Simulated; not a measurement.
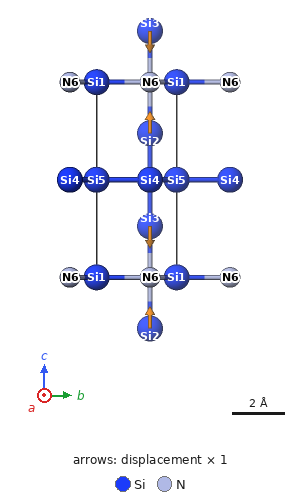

A relaxation of crystalline Si₅N (a generated structure, set up in P-6m2) (coarse preliminary run). The starting structure is drawn; orange arrows show the displacements (the part carried along by the change of the cell is left out), at their true length.

The picture is a ball-and-stick view of the cell of the calculation, seen along the a axis.

All numbers below come from DFT PBE, scalar-relativistic, plane waves, PAW.

Input file:
```yaml
crystal:
  lattice:
    - [3.62289162, 0.0, 0.0]
    - [-1.81144581, 3.13751617, 0.0]
    - [0.0, 0.0, 7.65027055]
  atoms:
    - { symbol: Si, position: [0.0, 0.0, 0.0] }
    - { symbol: Si, position: [0.33333333, 0.66666667, 0.73800921] }
    - { symbol: Si, position: [0.33333333, 0.66666667, 0.26199079] }
    - { symbol: Si, position: [0.33333333, 0.66666667, 0.5] }
    - { symbol: Si, position: [0.0, 0.0, 0.5] }
    - { symbol: "N", position: [0.33333333, 0.66666667, 0.0] }
basis:
  ecutwfc: 420
kpoints:
  mp_grid: { grid: [6, 6, 2] }
hamiltonian:
  xc: pbe
scf:
  occupations: { method: gaussian, width: 0.1 }
  lower_state_search: "off"
output:
  forces: true
  stress: true
  eigenvalues: true
relax:
  adjacent_minimum: "off"
  f_tol: 0.04
  max_steps: 70
  cell: { stress_tol: 0.4 }
```

Launched with:
```bash
dft run input.yaml --threads 1 --pin off --max-ram 2560MiB --backend cpu --events-out ev --progress --plain --runs-dir out
```

Q: Which element moves most?

A: Silicon: up to 0.89 Å, against 0.00 Å for nitrogen.

Q: What happened in the run?

A: After 14 accepted moves (17 points after the start) the energy has fallen by 1192 meV per atom. Largest force component: 14 eV/Å at the start, 0.015 eV/Å at the end. The pressure goes from 41.78 to 0.12 GPa. The line search rejected the trial step at point 14 of the run, counted from 0. The SCF was repeated twice at an unchanged geometry on a basis and grid sized afresh for the cell, which shifted the energy by 17.3 meV per atom at most. The largest moves relative to the cell, 0.89 Å, are those of Si2 and Si3. Si2 goes along +c. N stays in place. Cell: a = b 3.623 → 3.884 Å (+7.2 %), c 7.650 → 10.138 Å (+32.5 %). Volume +52.3 %. Some distances before and after: Si2–Si4 1.821 → 3.300 Å, Si2–Si5 2.773 → 3.990 Å, Si2–N6 2.004 → 1.769 Å, Si1–N6 2.092 → 2.243 Å. Near contacts open, among them: Si2–Si4 (1.82 → 3.30 Å), Si3–Si4 (1.82 → 3.30 Å). The space group stays P-6m2 (No. 187).

Limits of the set-up: the k-point mesh may be coarse for a cell with partly filled bands.

Run time: the PBE cell relaxation behind this (6 atoms in its input) took 82 s of wall time on one thread of Intel Xeon at 2.7 GHz, with a peak memory of 0.36 GiB. The host was shared, and the program was a development build.
